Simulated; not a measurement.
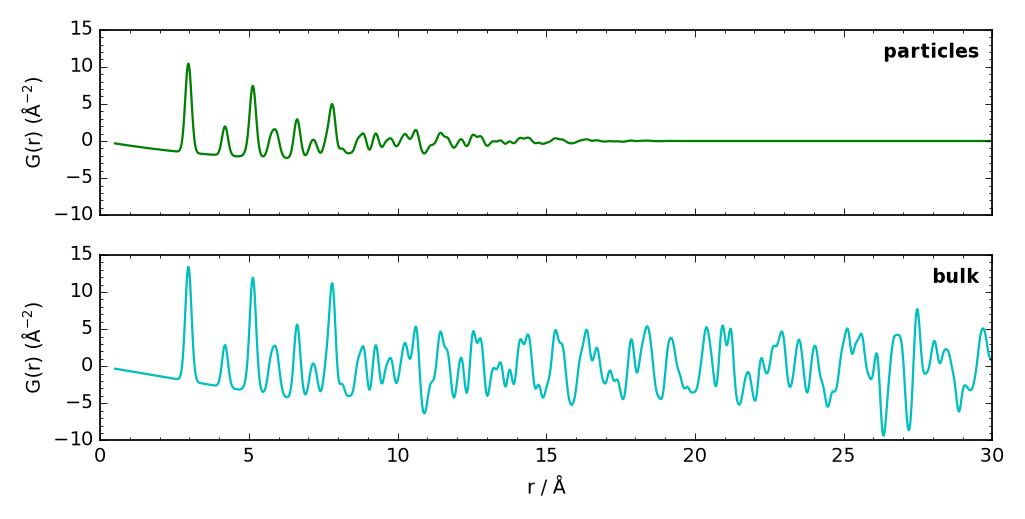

Simulated X-ray pair distribution function, G(r) = R(r)/r − 4πρ₀r, summed over the atomic distances of the structure with each pair weighted by the product of the atomic numbers (X-ray weights at Q = 0); every distance is a Gaussian of σ = 0.10 Å, for spherical particles of Au with the bulk structure: the bulk G(r) is multiplied by the envelope of a sphere of diameter D, 1 − 3r/2D + r³/2D³, with no surface relaxation. The number density is 0.054 atoms per Å³. It is based on the input geometry of an electronic-structure calculation (not necessarily at equilibrium); the starting structure was generated, so it need not be a known form of this composition.

Estimate the particle diameter.

About 20 Å (2.0 nm): the signal is half of the bulk amplitude at r ≈ 6.9 Å and vanishes at r = D, fading from view somewhat earlier.

Roughly how many atoms does one particle hold?

About 230 (number density 0.054 Å⁻³ times πD³/6).

Cost: the run behind this (4 atoms in its input) needed 7 s (wall time) on 2 threads (processor not recorded). The program was a development build.
